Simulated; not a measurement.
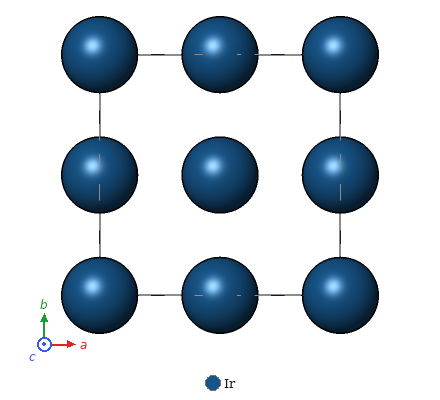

Ir (I4_1/amd, No. 141): the end point of a relaxation with the program, DFT r2SCAN, scalar-relativistic, plane waves, PAW; the starting structure was generated, so it need not be a known form of this composition.

```
CELL_PARAMETERS angstrom
4.81733 0.00000 0.00000
0.00000 4.81733 0.00000
0.00000 0.00000 2.74138
ATOMIC_POSITIONS crystal
Ir 0.00000 0.00000 0.00000
Ir 0.00000 0.50000 0.25000
Ir 0.50000 0.50000 0.50000
Ir 0.50000 0.00000 0.75000
```

Q: What will a dark-field STEM-like image along [001] show? Simulation: incoherent imaging, intensity Z^1.7 per atom, probe width 1.30 Å, thin sample. The probe carries 25 % of its weight in a tail 2.5 times as wide. The display is stretched by a gamma of 0.65; percentages refer to the linear signal. Shot noise and the speckle of an amorphous layer were added.

A: The columns repeat on a square net with a repeat of 2.41 Å (plane group p4mm). All columns are alike (Ir). The shortest distance between visible columns is 2.41 Å in projection. Along the beam the structure repeats every 2.74 Å (by the cell; the image doesn't show it).

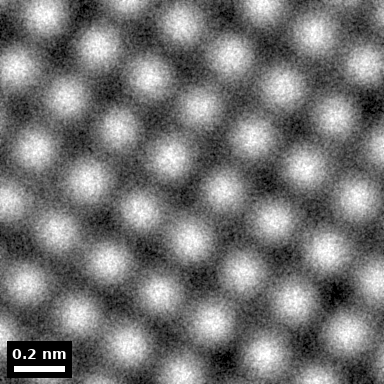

The simulated image.

Cost: the r2SCAN cell relaxation behind this (2 atoms in its input) took 3.2 min of wall time on one thread (processor not recorded). The program was a development build.
